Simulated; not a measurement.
## Run report: O, geometry relaxation (part 2 of 2)

O (P6/mmm, 1 atom in the cell); DFT, PBE, PAW with the program's default frozen-core files, scalar-relativistic, no spin polarisation; cutoff 420 eV, 20×20×18 k-mesh, Fermi–Dirac smearing of 0.08 eV. The structure was built on a prototype by a generator; it need not be a known phase. Its volume is 0.82 times that of the source entry. It belongs to a series of runs on one base structure; here: simple_hexagonal relaxed under pressure, PAW files.

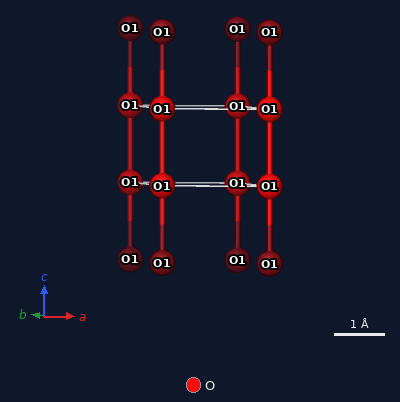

**Figure 1.** The geometry at step 10 of the log (ball-and-stick view of the cell of the calculation, seen at an oblique angle; neighbours outside the cell are drawn fainter; atoms are numbered from 1 in the order of the input).

**Output, continued**
```
Crystal: 1 atoms, lattice volume = 6.726 Å³
preconditioner: auto → none  [metal: Δε(μ)=0.001 eV  Ē_g=30.017 eV  σ=0.080 eV  W_gap=0.00  n_scr=0 (ndim 8)  ℏωp=35.1 eV  f_vac=0.000  D(μ)=0.67/eV (n_scr^D=8)]
SCF 20 converged in 3 iterations: F = -562.987197 eV  dr2 = 3.65e-10
relax step  20: F+E_penalty+E_count = -562.98719706 eV  Δ(F+E_penalty+E_count) = -5.338e-4 eV  max|allowed force component| = 0.000e0 eV/Å  Δτ_max = 0.0000 Å  P = +54.010 GPa  Ω = 6.726 Å³  energy of the carried Pulay correction = -2.966e-5 eV  (3 SCF iters, dr2 threshold 3.09e-8 eV, accepted)
iter 1 solved again at ethr=1.04e-7 eV; its pass at ethr=3.10e-3 eV (dr2=6.25e-6 eV) is discarded
SCF iter   1: F=—  HF=-562.987246 eV  |F-HF|=—  |Δ(HF+E_count)|=         —  Δρ=1.10e-5  dr2=1.52e-9  ethr=1.04e-7  ⟨swp⟩=2.0  Hψ=30709  notcnv=0
eigensolver tolerance schedule: the retry pair's looser diagonalisation over-reported the residual by 4104.30 of it (diagonalisation noise at 0.16 of the residual, at the tolerance the schedule requests for it); recorded, not acted on — ethr = c·dr2/N_el stays at c = 1.0e-1
SCF iter   2: F=—  HF=-562.987209 eV  |F-HF|=—  |Δ(HF+E_count)|=   3.65e-5  Δρ=5.26e-6  dr2=2.47e-10  ethr=2.54e-11  ⟨swp⟩=2.5  Hψ=4852  notcnv=0
SCF iter   3: F=—  HF=-562.987209 eV  |F-HF|=—  |Δ(HF+E_count)|=  1.21e-10  Δρ=3.22e-6  dr2=7.57e-11  ethr=4.12e-12  ⟨swp⟩=1.0  Hψ=3080  notcnv=0
SCF iter   4: F=-562.987209 eV  HF=-562.987209 eV  |F-HF|=1.36e-12  |Δ(HF+E_count)|=  9.45e-11  Δρ=4.77e-7  dr2=1.92e-12  ethr=1.00e-12  ⟨swp⟩=3.0  Hψ=11238  notcnv=0
SCF 21 converged in 4 iterations: F = -562.987209 eV  dr2 = 1.92e-12
relax step  21: F+E_penalty+E_count = -562.98720918 eV  Δ(F+E_penalty+E_count) = -1.212e-5 eV  max|allowed force component| = 0.000e0 eV/Å  Δτ_max = 0.0000 Å  P = +54.012 GPa  Ω = 6.726 Å³  stress off target by 1.65e-2 GPa  SCF on the basis re-selected at this cell (its energy is not comparable with the rows above)  (4 SCF iters)
```

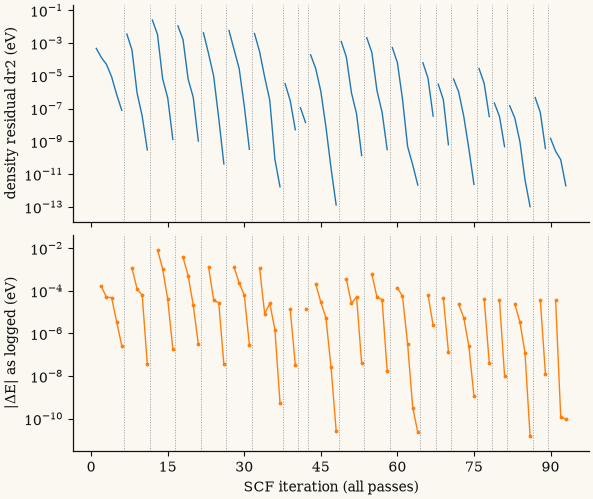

**Figure 2.** Convergence of the self-consistent field: density residual dr2 and size of the energy change against the SCF iteration. The dotted lines part the SCF passes of the relaxation: geometry steps, rejected trials and re-solves on a re-selected basis. The 21 passes take 2 to 6 iterations each, 93 in all.

```
basis re-selected at this cell: Δ(F+E_penalty+E_count) = -1.212e-5 eV, ΔP = +0.002 GPa vs the last step (what re-selecting the basis moved, of the pressure what is left beyond the Pulay correction that the steps carried, after the strain that the cell walked since its last selection, with what the two solves' SCF thresholds leave and, on support functions, any second-order correction that the steps lacked; it is no measure of the basis error at this ecutwfc). This SCF's stress stands 1.65e-2 GPa from its target on what of the cell is left free (relax.cell.stress_tol is 3.00e-2 GPa) and its largest allowed force component is 0.00e0 eV/Å (relax.f_tol is 5.00e-3 eV/Å): within both
SCF converged after 4 iterations
Free energy (F): -562.987209 eV
Harris-Foulkes:  -562.987209 eV  (|F-HF|=1.36e-12)
Internal energy: -562.973294 eV  (E = F + TS)
E sigma→0 (E₀):  -562.980252 eV
Entropy (-TS):   -0.013915 eV (-13.915 meV/atom)
Fermi energy:    7.877430 eV
--- Per-component energies (eV) ---
  E_band       = -7.396913
  E_kinetic    = 172.768190
  E_local      = -252.034456  (includes V_loc(G=0)·N_el)
  E_nonlocal   = 48.477231
  E_hartree    = 75.100404
  E_xc         = -73.012973
  E_vxc        = -93.195307  (∫ρ·V_xc dr)
  E_paw        = -156.253783  (= ΣΔE_a)
  E_vpaw       = -33.615604  (= ΣTr[D̂ρ^β])
  E_aug_tail   = 0.002229  (compensation charges beyond the density's cutoff)
  E_ewald      = -378.020135
  E_smearing   = -0.013915  (= −TS)
  E_closure    = -0.000000  (closes the sum)
  Σ components = -562.987209   (vs F -562.987209, Δ=0.00e0)
--- Forces (eV/Å), atoms counted from 1 ---
  atom   1  O      0.00000000    -0.00000000     0.00000000
  max |Σ_I F_I| component: 3.08e-33 eV/Å
--- Stress (GPa, compression-positive) ---
       54.016532       0.000000      -0.000000
        0.000000      54.016532       0.000000
       -0.000000       0.000000      54.003990
  P = ⅓ Tr σ = 54.0124 GPa (540.124 kbar)
--- Band table (eV; the first three rows and the last of 440) ---
  k-point 0: bands = ["-17.1323", "5.9782", "5.9782", "17.7182", "22.2148", "36.5521", "36.5521"]
  k-point 1: bands = ["-16.9765", "6.0957", "6.0957", "17.0717", "22.4132", "36.7519", "36.7519"]
  k-point 2: bands = ["-16.5098", "6.4390", "6.4390", "15.3447", "22.9393", "37.3503", "37.3503"]
  k-point 439: bands = ["-3.1704", "-2.4032", "7.4324", "7.9032", "27.8164", "29.0742", "41.8752"]
--- Relaxed structure (17 steps of the walk, 15 accepted, 4 SCFs on fresh bases) ---
  F+E_penalty+E_count = -562.98720918 eV   max|allowed force component| = 0.000e0 eV/Å   (the final SCF, on the basis selected at the relaxed cell)
  cell:  # Å, volume = 6.7260 Å³
    - [2.269948858164171, -6.204386189355491e-31, 7.253576495755813e-32]
    - [-1.1349744290820856, 1.9658333764616516, 3.1730169545410803e-32]
    - [6.81836190594683e-32, 7.380634404351921e-32, 1.5072707161656083]
  atoms:
    - { symbol: O, position: [0.0, 0.0, 0.0] }
```

**File rho_z.tsv**
```
# z_ang	rho[e/angstrom^3]
# format = dft-planar-average/11
# lattice	2.269948858	-0.000000000	0.000000000
# lattice	-1.134974429	1.965833376	0.000000000
# lattice	0.000000000	0.000000000	1.507270716
# sites	1
# site	8	0.000000000	0.000000000	0.000000000
0.000000	1.545223e0
0.125606	1.425670e0
0.251212	1.141139e0
0.376818	8.275527e-1
0.502424	5.750647e-1
0.628029	4.229771e-1
0.753635	3.747697e-1
0.879241	4.229771e-1
1.004847	5.750647e-1
1.130453	8.275527e-1
1.256059	1.141139e0
1.381665	1.425670e0
```

**File v_z.tsv**
```
# z_ang	v_es[eV]	v_tot[eV]
# format = dft-planar-average/11
# xc	pbe
# density_cutoff_ev	1680
# datasets	O=:simpson_from_first_knot:soft
# lattice	2.269948858	-0.000000000	0.000000000
# lattice	-1.134974429	1.965833376	0.000000000
# lattice	0.000000000	0.000000000	1.507270716
# sites	1
# site	8	0.000000000	0.000000000	0.000000000
0.000000	-2.065964e0	-1.685384e1
0.125606	-1.489679e0	-1.604628e1
0.251212	1.807999e-1	-1.363356e1
0.376818	2.643348e0	-1.009235e1
0.502424	5.565789e0	-5.845704e0
0.628029	8.374957e0	-1.968712e0
0.753635	9.650124e0	-3.822262e-1
0.879241	8.374957e0	-1.968712e0
1.004847	5.565789e0	-5.845704e0
1.130453	2.643348e0	-1.009235e1
1.256059	1.807999e-1	-1.363356e1
1.381665	-1.489679e0	-1.604628e1
```

**Trajectory as extended XYZ (Å, eV, eV/Å), 21 frames, from step=1 to step=21**
```
1
Lattice="2.0026 0.0000 0.0000 -1.0013 1.7343 0.0000 0.0000 0.0000 1.8825" Properties=species:S:1:pos:R:3:forces:R:3 step=1 energy=-562.52157 pressure_GPa=50.28
O     0.0000    0.0000    0.0000    0.0000   0.0000   0.0000
1
Lattice="2.0220 0.0000 0.0000 -1.0110 1.7511 0.0000 0.0000 0.0000 1.8294" Properties=species:S:1:pos:R:3:forces:R:3 step=2 energy=-562.54729 pressure_GPa=52.45
O     0.0000    0.0000    0.0000    0.0000   0.0000   0.0000
1
Lattice="2.0733 0.0000 0.0000 -1.0366 1.7955 0.0000 0.0000 0.0000 1.7377" Properties=species:S:1:pos:R:3:forces:R:3 step=3 energy=-562.64237 pressure_GPa=49.65
O     0.0000    0.0000    0.0000    0.0000   0.0000   0.0000
1
Lattice="2.1107 0.0000 0.0000 -1.0553 1.8279 0.0000 0.0000 0.0000 1.6459" Properties=species:S:1:pos:R:3:forces:R:3 step=4 energy=-562.70866 pressure_GPa=55.83
O     0.0000    0.0000    0.0000    0.0000   0.0000   0.0000
1
Lattice="2.1672 0.0000 0.0000 -1.0836 1.8768 0.0000 0.0000 0.0000 1.5541" Properties=species:S:1:pos:R:3:forces:R:3 step=5 energy=-562.79298 pressure_GPa=65.55
O     0.0000    0.0000    0.0000    0.0000   0.0000   0.0000
1
Lattice="2.2626 0.0000 0.0000 -1.1313 1.9594 0.0000 0.0000 0.0000 1.5732" Properties=species:S:1:pos:R:3:forces:R:3 step=6 energy=-562.97960 pressure_GPa=28.63 accepted=F
O     0.0000    0.0000    0.0000    0.0000   0.0000   0.0000
1
Lattice="2.2090 0.0000 0.0000 -1.1045 1.9130 0.0000 0.0000 0.0000 1.5447" Properties=species:S:1:pos:R:3:forces:R:3 step=7 energy=-562.87068 pressure_GPa=53.32
O     0.0000    0.0000    0.0000    0.0000   0.0000   0.0000
1
Lattice="2.2078 0.0000 0.0000 -1.1039 1.9120 0.0000 0.0000 0.0000 1.5439" Properties=species:S:1:pos:R:3:forces:R:3 step=8 energy=-562.86728 pressure_GPa=53.96
O     0.0000    0.0000    0.0000    0.0000   0.0000   0.0000
1
Lattice="2.2078 0.0000 0.0000 -1.1039 1.9120 0.0000 0.0000 0.0000 1.5437" Properties=species:S:1:pos:R:3:forces:R:3 step=9 energy=-562.86709 pressure_GPa=54.00
O     0.0000    0.0000    0.0000    0.0000   0.0000   0.0000
1
Lattice="2.2078 0.0000 0.0000 -1.1039 1.9120 0.0000 0.0000 0.0000 1.5437" Properties=species:S:1:pos:R:3:forces:R:3 step=10 energy=-562.90384 pressure_GPa=60.81
O     0.0000    0.0000    0.0000    0.0000   0.0000   0.0000
1
Lattice="2.2402 0.0000 0.0000 -1.1201 1.9401 0.0000 0.0000 0.0000 1.5256" Properties=species:S:1:pos:R:3:forces:R:3 step=11 energy=-562.94946 pressure_GPa=56.20
O     0.0000    0.0000    0.0000    0.0000   0.0000   0.0000
1
Lattice="2.2839 0.0000 0.0000 -1.1419 1.9779 0.0000 0.0000 0.0000 1.5010" Properties=species:S:1:pos:R:3:forces:R:3 step=12 energy=-562.99746 pressure_GPa=50.87 accepted=F
O     0.0000    0.0000    0.0000    0.0000   0.0000   0.0000
1
Lattice="2.2596 0.0000 0.0000 -1.1298 1.9569 0.0000 0.0000 0.0000 1.5140" Properties=species:S:1:pos:R:3:forces:R:3 step=13 energy=-562.97199 pressure_GPa=53.78
O     0.0000    0.0000    0.0000    0.0000   0.0000   0.0000
1
Lattice="2.2629 0.0000 0.0000 -1.1314 1.9597 0.0000 0.0000 0.0000 1.5098" Properties=species:S:1:pos:R:3:forces:R:3 step=14 energy=-562.97219 pressure_GPa=53.99
O     0.0000    0.0000    0.0000    0.0000   0.0000   0.0000
1
Lattice="2.2619 0.0000 0.0000 -1.1309 1.9589 0.0000 0.0000 0.0000 1.5108" Properties=species:S:1:pos:R:3:forces:R:3 step=15 energy=-562.97176 pressure_GPa=53.99
O     0.0000    0.0000    0.0000    0.0000   0.0000   0.0000
1
Lattice="2.2619 0.0000 0.0000 -1.1309 1.9589 0.0000 0.0000 0.0000 1.5108" Properties=species:S:1:pos:R:3:forces:R:3 step=16 energy=-562.97619 pressure_GPa=55.01
O     0.0000    0.0000    0.0000    0.0000   0.0000   0.0000
1
Lattice="2.2692 0.0000 0.0000 -1.1346 1.9652 0.0000 0.0000 0.0000 1.5079" Properties=species:S:1:pos:R:3:forces:R:3 step=17 energy=-562.98615 pressure_GPa=53.99
O     0.0000    0.0000    0.0000    0.0000   0.0000   0.0000
1
Lattice="2.2694 0.0000 0.0000 -1.1347 1.9653 0.0000 0.0000 0.0000 1.5077" Properties=species:S:1:pos:R:3:forces:R:3 step=18 energy=-562.98618 pressure_GPa=54.00
O     0.0000    0.0000    0.0000    0.0000   0.0000   0.0000
1
Lattice="2.2694 0.0000 0.0000 -1.1347 1.9653 0.0000 0.0000 0.0000 1.5077" Properties=species:S:1:pos:R:3:forces:R:3 step=19 energy=-562.98666 pressure_GPa=54.05
O     0.0000    0.0000    0.0000    0.0000   0.0000   0.0000
1
Lattice="2.2699 0.0000 0.0000 -1.1350 1.9658 0.0000 0.0000 0.0000 1.5073" Properties=species:S:1:pos:R:3:forces:R:3 step=20 energy=-562.98720 pressure_GPa=54.01
O     0.0000    0.0000    0.0000    0.0000   0.0000   0.0000
1
Lattice="2.2699 0.0000 0.0000 -1.1350 1.9658 0.0000 0.0000 0.0000 1.5073" Properties=species:S:1:pos:R:3:forces:R:3 step=21 energy=-562.98721 pressure_GPa=54.01
O     0.0000    0.0000    0.0000    0.0000   0.0000   0.0000
```

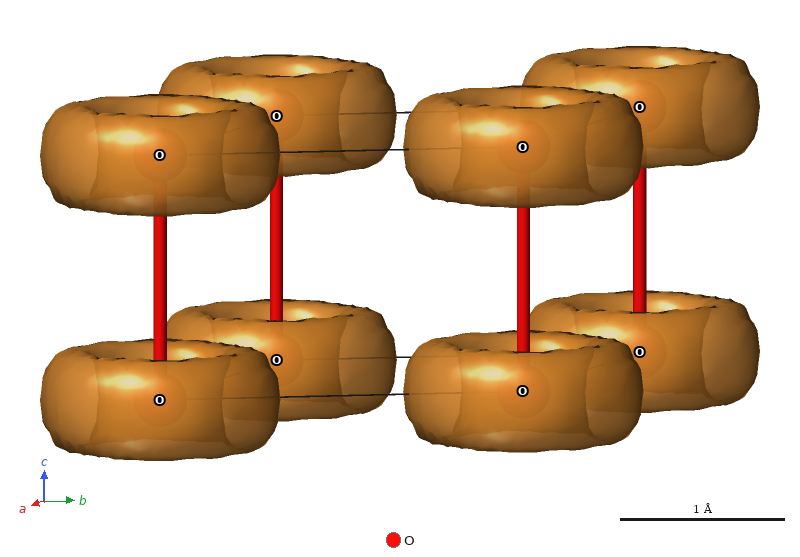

**Figure 3.** Isosurface of the ELF at 0.8 (orange), seen slightly off an axis. Core shells and regions of very low density are left out. Sticks mark near contacts. The outline is the cell set on symmetry axes. Along the contacts the grid gives the following. O–O (1.51 Å): the ELF peaks at about 0.65 between the atoms. The plotted fields are those of the smooth pseudo-waves, so they aren't physical inside the PAW spheres.

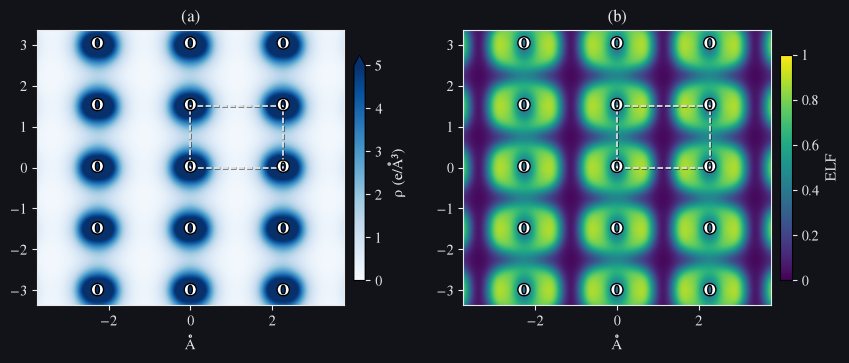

**Figure 4.** (a) valence charge density (pseudo); (b) electron localisation function on the (010) plane of the conventional cell. O–O (1.51 Å): ρ at the midpoint is about 1.5 e/Å³; the ELF peaks at about 0.65 between the atoms. Away from the nuclei the density in this plane falls to 0.12 e/Å³ at its lowest.

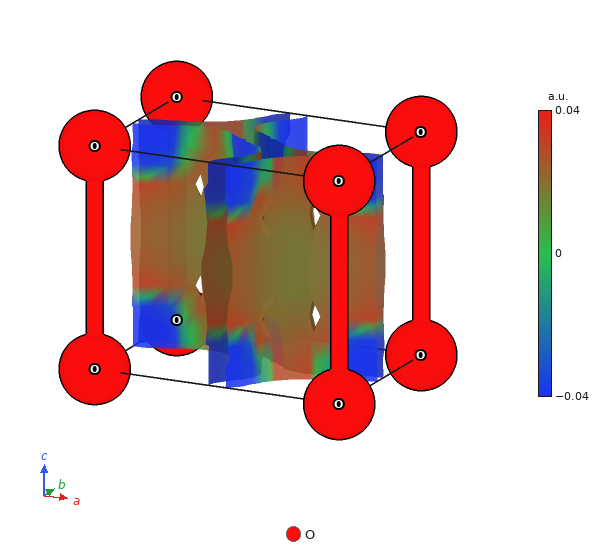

**Figure 5.** Non-covalent interaction (NCI) plot: the surface where the reduced density gradient is 0.5, for densities under 0.05 a.u., coloured by sign(λ₂)ρ; seen slightly off an axis. The outline is the cell set on symmetry axes. Extended surface: van der Waals contact with attractive (blue) spots.

The run was set up as follows.

**Input file**
```yaml
crystal:
  lattice:
    - [2.0026367994, 0.0, 0.0]
    - [-1.0013183997, 1.7343343428, 0.0]
    - [0.0, 0.0, 1.8824785914]
  atoms:
    - { symbol: O, position: [0.0, 0.0, 0.0] }
kpoints:
  mp_grid: { grid: [20, 20, 18] }
scf:
  occupations: { method: fermi_dirac, width: 0.08 }
hamiltonian:
  xc: pbe
  pseudopotentials: { kind: paw }
output:
  forces: true
  stress: true
  eigenvalues: true
  write_density: true
  write_potential: true
  elf: true
  volumetric_format: npy
relax:
  f_tol: 0.005
  max_steps: 40
  cell: { p_target: 54.0, stress_tol: 0.03 }
```

Launched with:
```bash
dft run input.yaml --threads 1 --pin off --max-ram 3584MiB --backend cpu --events-out ev --progress --plain --runs-dir out
```

**Summary**

- outcome: converged
- space group (tolerance 0.01 Å): P6/mmm (191)
- electrons treated: 6
- free energy: −562.9872 eV
- Fermi energy: 7.877 eV
- pressure: 54.01 GPa
- final volume: 6.73 Å³
- largest force (length of the vector) at the end: under 0.001 eV/Å
- final cell: a = 2.270 Å, b = 2.270 Å, c = 1.507 Å, α = 90.00°, β = 90.00°, γ = 120.00°
- hardware: 1 thread of Intel Xeon (Sapphire Rapids), 64 GiB of memory available, shared host
- wall time: 40 s
- peak memory: 0.34 GiB

The cell was relaxed to the target pressure of the input; what is minimised is then the enthalpy E + pV.
